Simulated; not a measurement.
# Al2O3: one change and its effect

System: Al2O3 (10 atoms in the cell).
Method of the first run: DFT, r2SCAN, plane waves, PAW, no spin polarisation.

The structure was built on a prototype by a generator. The geometry comes from this level: PBE. Text and figures count atoms from 1; the logs count them from 0 in places.

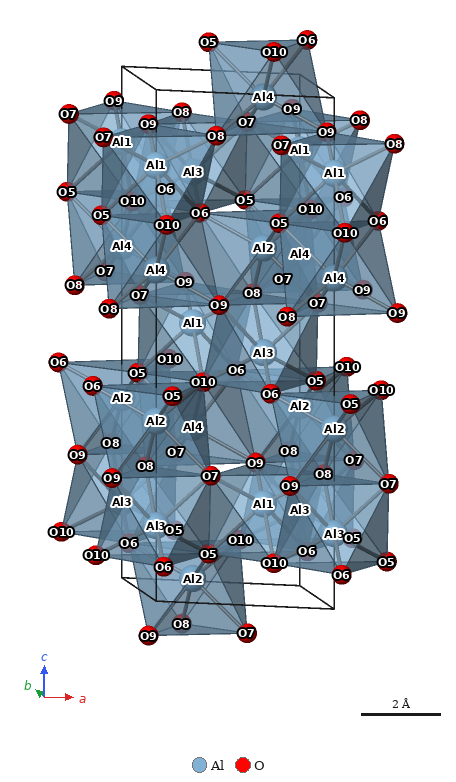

The input geometry (polyhedral view of the cell 3 times as large as that of the calculation, set on its symmetry axes, seen slightly off an axis; polyhedra are completed across the faces of the cell; atoms are numbered from 1 in the order of the input).

**Input, the first run**
```yaml
crystal:
  lattice:
    - [2.4042841275, 1.3881140882, 4.3745308092]
    - [-2.4042841275, 1.3881140882, 4.3745308092]
    - [0.0, -2.7762281765, 4.3745308092]
  atoms:
    - { symbol: Al, position: [0.8521488403, 0.8521488403, 0.8521488403] }
    - { symbol: Al, position: [0.3521488403, 0.3521488403, 0.3521488403] }
    - { symbol: Al, position: [0.1478511597, 0.1478511597, 0.1478511597] }
    - { symbol: Al, position: [0.6478511597, 0.6478511597, 0.6478511597] }
    - { symbol: O, position: [0.443825015, 0.056174985, 0.75] }
    - { symbol: O, position: [0.056174985, 0.75, 0.443825015] }
    - { symbol: O, position: [0.556174985, 0.943825015, 0.25] }
    - { symbol: O, position: [0.25, 0.556174985, 0.943825015] }
    - { symbol: O, position: [0.943825015, 0.25, 0.556174985] }
    - { symbol: O, position: [0.75, 0.443825015, 0.056174985] }
kpoints:
  mp_grid: { grid: [6, 6, 6] }
hamiltonian:
  xc: r2scan
scf:
  occupations: { method: fermi_dirac, width: 0.02 }
relax:
  f_tol: 0.005
  cell: {}
```

Command:
```bash
dft run input.yaml --threads 4 --pin off --max-ram 7372MiB --backend cpu --events-out ev --progress --plain --runs-dir out
```

Hardware: 4 threads of Arm Neoverse V1, 24 GiB of memory available, shared host.

**Output, shortened to warnings, some set-up lines, iterations and results (the first run)**
```
Basis set: ecut = 500 eV, 2235 PW (Γ), exchange–correlation on 160×160×160 points (64 copies of the dense FFT grid, shifted against one another)
Symmetry: 12 space group operations
k-points: 32 of 216
Initial density: superposition of atomic densities (neutral atoms: chi_scale 0, normalization atom), corrected by the library's trained network
[...]
SCF iter   1: F=—  HF=-5590.067638 eV  |F-HF|=—  |Δ(HF+E_count)|=         —  Δρ=8.11e-3  dr2=5.59e-2  dr2_τ=5.81e-1  ethr=1.77e-3  ⟨swp⟩=8.0  Hψ=5916  notcnv=0  defer=2
SCF iter   2: F=—  HF=-5590.567457 eV  |F-HF|=—  |Δ(HF+E_count)|=   5.00e-1  Δρ=5.75e-3  dr2=2.24e-2  dr2_τ=1.04e-3  ethr=1.16e-4  ⟨swp⟩=3.1  Hψ=2505  notcnv=0  defer=126
SCF iter   3: F=—  HF=-5590.564320 eV  |F-HF|=—  |Δ(HF+E_count)|=   3.14e-3  Δρ=1.94e-3  dr2=2.54e-3  dr2_τ=1.68e-4  ethr=4.67e-5  ⟨swp⟩=2.7  Hψ=1835  notcnv=0  defer=94
SCF iter   4: F=—  HF=-5590.563959 eV  |F-HF|=—  |Δ(HF+E_count)|=   3.61e-4  Δρ=6.76e-4  dr2=4.18e-4  dr2_τ=3.57e-5  ethr=5.28e-6  ⟨swp⟩=2.0  Hψ=1894  notcnv=0  defer=94
SCF iter   5: F=—  HF=-5590.563893 eV  |F-HF|=—  |Δ(HF+E_count)|=   6.64e-5  Δρ=2.76e-4  dr2=7.01e-5  dr2_τ=1.13e-6  ethr=8.72e-7  ⟨swp⟩=2.0  Hψ=1660  notcnv=0  defer=94
[... 40 lines ...]
SCF iter   3: F=—  HF=-5590.626538 eV  |F-HF|=—  |Δ(HF+E_count)|=   4.69e-7  Δρ=7.03e-6  dr2=1.90e-8  dr2_τ=5.56e-9  ethr=4.86e-10  ⟨swp⟩=3.0  Hψ=2210  notcnv=0
SCF iter   4: F=—  HF=-5590.626538 eV  |F-HF|=—  |Δ(HF+E_count)|=   2.83e-9  Δρ=8.62e-7  dr2=3.47e-10  dr2_τ=5.81e-11  ethr=3.95e-11  ⟨swp⟩=2.0  Hψ=1659  notcnv=0
SCF iter   5: F=-5590.626538 eV  HF=-5590.626538 eV  |F-HF|=1.27e-11  |Δ(HF+E_count)|=  2.22e-10  Δρ=2.55e-7  dr2=3.01e-11  dr2_τ=4.51e-12  ethr=1.00e-12  ⟨swp⟩=4.1  Hψ=3415  …
SCF 7 converged in 5 iterations: F = -5590.626538 eV  dr2 = 3.01e-11
relax step   7: F+E_penalty+E_count = -5590.62653782 eV  Δ(F+E_penalty+E_count) = +1.459e-3 eV  max|allowed force component| = 8.653e-5 eV/Å  Δτ_max = 0.0000 Å  P = +0.026 …
basis re-selected at this cell: Δ(F+E_penalty+E_count) = +1.459e-3 eV, ΔP = +0.027 GPa vs the last step (what re-selecting the basis moved, of the pressure what is left beyond the Pulay correction that the steps carried, after the strain that the cell walked since its last selection, with what the …
SCF converged after 5 iterations
Free energy (F): -5590.626538 eV
Harris-Foulkes:  -5590.626538 eV  (|F-HF|=1.27e-11)
Internal energy: -5590.626538 eV  (E = F + TS)
E sigma→0 (E₀):  -5590.626538 eV
Fermi energy:    10.925153 eV
--- Per-component energies (eV) ---
  E_band       = 34.455746
  E_kinetic    = 1193.115717
  E_local      = -1986.963363  (includes V_loc(G=0)·N_el)
  E_nonlocal   = 318.383945
  E_hartree    = 741.325058
  E_xc         = -601.468679
  E_vxc        = -779.039536  (∫ρ·V_xc dr)
  E_paw        = -2856.713101  (= ΣΔE_a)
  E_vpaw       = -240.914960  (= ΣTr[D̂ρ^β])
  E_aug_tail   = 0.006175  (compensation charges beyond the density's cutoff)
  E_vtau       = 47.217391  (kinetic-family band-sum trace: ∫τ·v_τ [+ j·A + Jᵃ·Aᵃ] dr)
  E_ewald      = -2397.880210
  E_core_change = -0.432078  (= ΣΔE_core)
  E_smearing   = -0.000000  (= −TS)
  E_closure    = 0.000000  (closes the sum)
  Σ components = -5590.626538   (vs F -5590.626538, Δ=0.00e0)
--- Forces (eV/Å), atoms counted from 1 ---
  atom   1  Al    -0.00000000    -0.00000000     0.00001105
  atom   2  Al     0.00000000    -0.00000000     0.00001105
  atom   3  Al     0.00000000     0.00000000    -0.00001105
  atom   4  Al    -0.00000000     0.00000000    -0.00001105
  atom   5  O     -0.00008653     0.00000000     0.00000000
  atom   6  O      0.00004327     0.00007494     0.00000000
  atom   7  O      0.00008653     0.00000000    -0.00000000
  atom   8  O     -0.00004327     0.00007494     0.00000000
  atom   9  O     -0.00004327    -0.00007494    -0.00000000
  atom  10  O      0.00004327    -0.00007494    -0.00000000
  max |Σ_I F_I| component: 5.80e-18 eV/Å
--- Stress (GPa, compression-positive) ---
        0.028691      -0.000000      -0.000000
       -0.000000       0.028691       0.000000
       -0.000000       0.000000       0.021120
  P = ⅓ Tr σ = 0.0262 GPa (0.262 kbar)
--- Relaxed structure (6 steps of the walk, 6 accepted, 1 SCFs on fresh bases) ---
[...]
```

The second run used a changed input.

**The two runs side by side**

| quantity | the first run | the second run |
| --- | --- | --- |
| outcome | converged | converged |
| free energy per atom (eV) | −559.0627 | −539.9856 |
| pressure (GPa) | 0.03 | −0.02 |
| volume per atom (Å³) | 8.49 | 8.32 |
| largest force (eV/Å) | 0.000 | 0.000 |
| SCF iterations | 36 | 43 |
| irreducible k-points | 32 | 32 |
| wall time (shared host) | 20 s | 11 s |

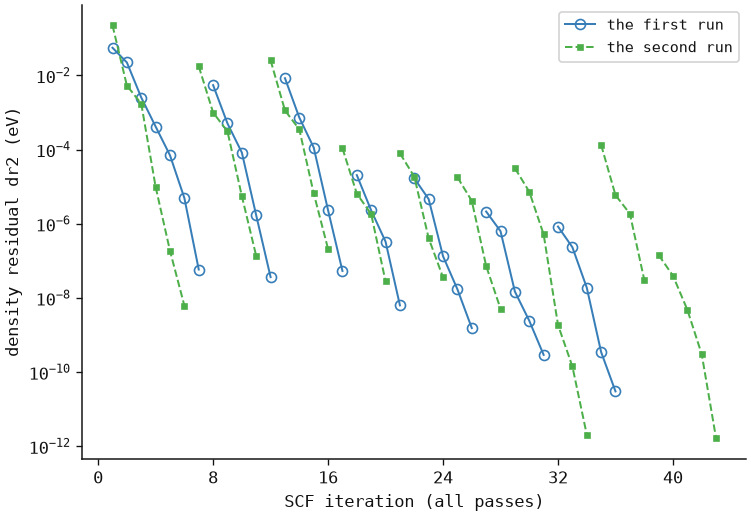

Convergence of the two runs: density residual dr2 against the SCF iteration. A break in a curve parts two SCF passes. The first run takes 36 iterations in all, and the second run takes 43.

Which change of the input explains these differences?

The change (lines with − go, lines with + come):
```diff
-  xc: r2scan
+  xc: lda
```

The total energies belong to different methods, so their difference says nothing on which is more stable or more accurate. The volume per atom goes from 8.49 to 8.32 Å³. The functional changes from r2SCAN to LDA. The SCF takes 43 iterations over all geometry steps against 36. The default cutoff goes from 500 to 420 eV with the change. On the same kind of shared host the second run took about 0.55 times as long.

**Output, shortened to warnings, some set-up lines, iterations and results (the second run)**
```
Basis set: ecut = 420 eV, 1707 PW (Γ)
Symmetry: 12 space group operations
k-points: 32 of 216
Initial density: superposition of atomic densities (neutral atoms: chi_scale 0, normalization atom), corrected by the library's trained network
[...]
SCF iter   1: F=—  HF=-5399.755185 eV  |F-HF|=—  |Δ(HF+E_count)|=         —  Δρ=1.71e-2  dr2=2.24e-1  ethr=1.77e-3  ⟨swp⟩=7.7  Hψ=5809  notcnv=0  defer=2
SCF iter   2: F=—  HF=-5399.688517 eV  |F-HF|=—  |Δ(HF+E_count)|=   6.67e-2  Δρ=3.99e-3  dr2=5.33e-3  ethr=4.66e-4  ⟨swp⟩=2.6  Hψ=2126  notcnv=0  defer=129
SCF iter   3: F=—  HF=-5399.686930 eV  |F-HF|=—  |Δ(HF+E_count)|=   1.59e-3  Δρ=1.93e-3  dr2=1.73e-3  ethr=1.11e-5  ⟨swp⟩=2.2  Hψ=1352  notcnv=0  defer=129
SCF iter   4: F=—  HF=-5399.686270 eV  |F-HF|=—  |Δ(HF+E_count)|=   6.60e-4  Δρ=1.33e-4  dr2=9.89e-6  ethr=3.60e-6  ⟨swp⟩=2.0  Hψ=1543  notcnv=0  defer=129
SCF iter   5: F=—  HF=-5399.686265 eV  |F-HF|=—  |Δ(HF+E_count)|=   4.72e-6  Δρ=1.81e-5  dr2=1.86e-7  ethr=2.06e-8  ⟨swp⟩=1.8  Hψ=1377  notcnv=0  defer=129
[... 51 lines ...]
SCF iter   3: F=—  HF=-5399.856374 eV  |F-HF|=—  |Δ(HF+E_count)|=   1.38e-9  Δρ=4.30e-6  dr2=4.79e-9  ethr=8.28e-11  ⟨swp⟩=2.0  Hψ=1642  notcnv=0
SCF iter   4: F=—  HF=-5399.856374 eV  |F-HF|=—  |Δ(HF+E_count)|=  1.01e-10  Δρ=5.49e-7  dr2=3.03e-10  ethr=9.98e-12  ⟨swp⟩=2.0  Hψ=1852  notcnv=0
SCF iter   5: F=-5399.856374 eV  HF=-5399.856374 eV  |F-HF|=0.00e0  |Δ(HF+E_count)|=  1.09e-11  Δρ=6.08e-8  dr2=1.63e-12  ethr=1.00e-12  ⟨swp⟩=4.0  Hψ=3327  notcnv=0
SCF 9 converged in 5 iterations: F = -5399.856374 eV  dr2 = 1.63e-12
relax step   9: F+E_penalty+E_count = -5399.85637445 eV  Δ(F+E_penalty+E_count) = +1.530e-3 eV  max|allowed force component| = 3.335e-4 eV/Å  Δτ_max = 0.0000 Å  P = -0.019 …
basis re-selected at this cell: Δ(F+E_penalty+E_count) = +1.530e-3 eV, ΔP = -0.016 GPa vs the last step (what re-selecting the basis moved, of the pressure what is left beyond the Pulay correction that the steps carried, after the strain that the cell walked since its last selection, with what the …
SCF converged after 5 iterations
Free energy (F): -5399.856374 eV
Harris-Foulkes:  -5399.856374 eV  (|F-HF|=0.00e0)
Internal energy: -5399.856374 eV  (E = F + TS)
E sigma→0 (E₀):  -5399.856374 eV
Fermi energy:    10.892162 eV
--- Per-component energies (eV) ---
  E_band       = 62.478249
  E_kinetic    = 1180.611205
  E_local      = -1959.333450  (includes V_loc(G=0)·N_el)
  E_nonlocal   = 339.397159
  E_hartree    = 718.909871
  E_xc         = -605.222701
  E_vxc        = -693.436870  (∫ρ·V_xc dr)
  E_paw        = -2661.150598  (= ΣΔE_a)
  E_vpaw       = -242.595024  (= ΣTr[D̂ρ^β])
  E_aug_tail   = 0.015531  (compensation charges beyond the density's cutoff)
  E_ewald      = -2413.887786
  E_core_change = 0.804395  (= ΣΔE_core)
  E_smearing   = -0.000000  (= −TS)
  E_closure    = -0.000000  (closes the sum)
  Σ components = -5399.856374   (vs F -5399.856374, Δ=0.00e0)
--- Forces (eV/Å), atoms counted from 1 ---
  atom   1  Al    -0.00000000     0.00000000    -0.00033352
  atom   2  Al     0.00000000     0.00000000    -0.00033352
  atom   3  Al     0.00000000    -0.00000000     0.00033352
  atom   4  Al    -0.00000000    -0.00000000     0.00033352
  atom   5  O     -0.00014272     0.00000000     0.00000000
  atom   6  O      0.00007136     0.00012360     0.00000000
  atom   7  O      0.00014272    -0.00000000     0.00000000
  atom   8  O     -0.00007136     0.00012360     0.00000000
  atom   9  O     -0.00007136    -0.00012360    -0.00000000
  atom  10  O      0.00007136    -0.00012360    -0.00000000
  max |Σ_I F_I| component: 6.91e-18 eV/Å
--- Stress (GPa, compression-positive) ---
       -0.018386       0.000000      -0.000000
        0.000000      -0.018386       0.000000
        0.000000       0.000000      -0.020724
  P = ⅓ Tr σ = -0.0192 GPa (-0.192 kbar)
--- Relaxed structure (7 steps of the walk, 7 accepted, 2 SCFs on fresh bases) ---
  F+E_penalty+E_count = -5399.85637445 eV   max|allowed force component| = 3.335e-4 eV/Å   (the final SCF, on the basis selected at the relaxed cell)
[...]
```
